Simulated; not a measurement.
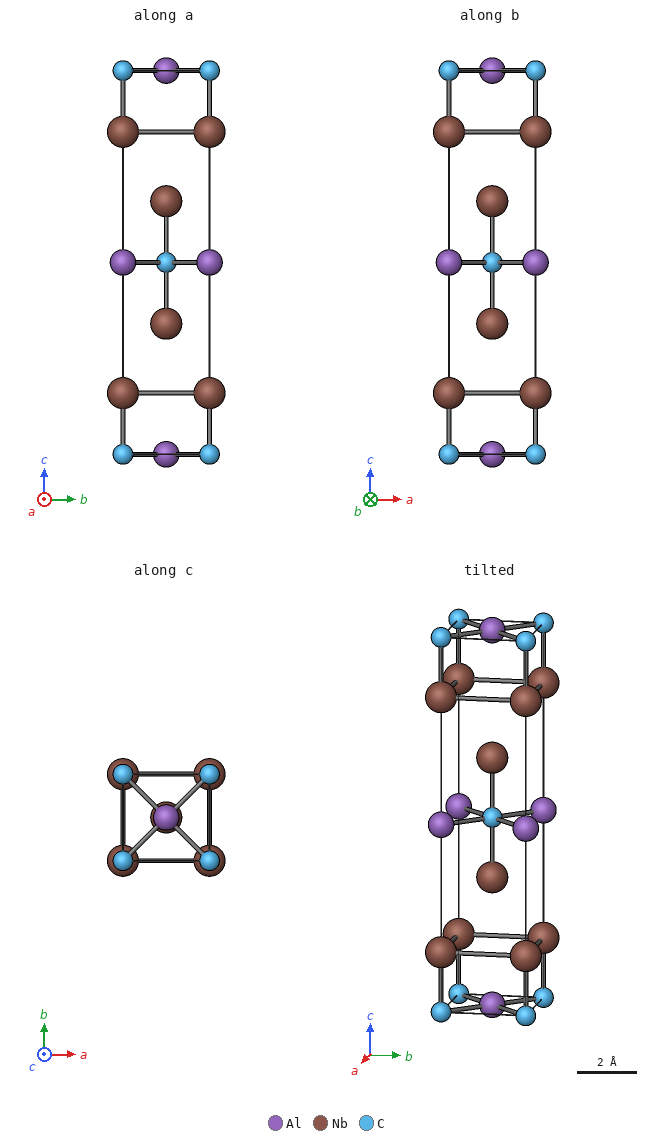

Ball-and-stick representation of a periodic structure, projected along the a axis, along the b axis, along the c axis and slightly off an axis. One conventional unit cell is framed, with atoms on its boundary repeated.

Lattice parameters: a = 2.9630 Å, b = 2.9630 Å, c = 13.1344 Å, α = 90.000°, β = 90.000°, γ = 90.000°.

Q: Turn the picture into a CIF in P1 with every atom of the cell, with free fractional coordinates to two decimals.

A:
```cif
data_structure
_symmetry_space_group_name_H-M 'P 1'
_symmetry_Int_Tables_number 1
_cell_length_a 2.9630
_cell_length_b 2.9630
_cell_length_c 13.1344
_cell_angle_alpha 90.000
_cell_angle_beta 90.000
_cell_angle_gamma 90.000
_cell_volume 115.32
loop_
_atom_site_label
_atom_site_type_symbol
_atom_site_fract_x
_atom_site_fract_y
_atom_site_fract_z
_atom_site_occupancy
Al1 Al 0.50 0.50 0.00 1
Nb1 Nb 0.00 0.00 0.16 1
Nb2 Nb 0.50 0.50 0.34 1
C1 C 0.00 0.00 0.00 1
Al2 Al 0.00 0.00 0.50 1
Nb3 Nb 0.50 0.50 0.66 1
Nb4 Nb 0.00 0.00 0.84 1
C2 C 0.50 0.50 0.50 1
```

The cell started as a random cell made by a generator, so it need not be a real form of the compound. Earlier steps of the study, as a rule a relaxation of our own, may have changed the cell and positions, so they can lie some per cent off the listed ones. The program was used for an electronic-structure calculation on it.

Time and hardware: the PBE single point behind this (4 atoms in its input) needed 1.8 min of wall time on one thread of Intel Xeon 6975P-C (Granite Rapids), with a peak memory of 1.7 GiB. The command was `dft run input.yaml --threads 1 --pin off --max-ram 2560MiB --backend cpu --events-out ev --progress --plain --runs-dir out`. The host was shared with other jobs. The program was a development build.
